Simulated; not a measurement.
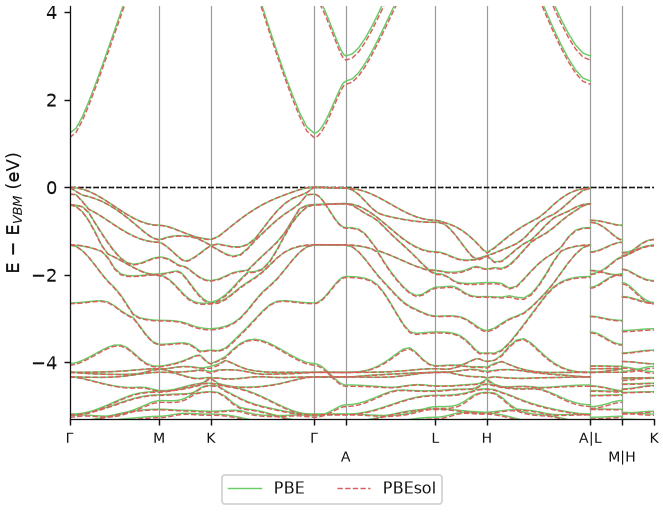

Band structures of MgZn2O3, space group P3m1 (No. 156), 6 atoms in the cell, by two methods on the same cell. Each is counted from its own valence-band top.

Q: What changes from one method to the other?

A: PBE gives a gap of 1.24 eV along the path and PBEsol gives a gap of 1.13 eV along the path. Over the top 3 filled bands the two differ by 0.01 eV on average.

Settings. PBE: DFT PBE, scalar-relativistic, plane waves, PAW, no spin polarisation, 12×12×4 k mesh, 420 eV cutoff. PBEsol: DFT PBEsol, scalar-relativistic, plane waves, PAW, no spin polarisation, 12×12×4 k mesh, 420 eV cutoff.

The structure is an invented one, so it need not be a known or stable phase.

Of two timed runs behind this (inputs of 6 atoms), the shorter took 3.2 min of wall time and the longer 3.6 min, on one thread of AMD EPYC (Zen 3). The hosts were shared, and the program was a development build.
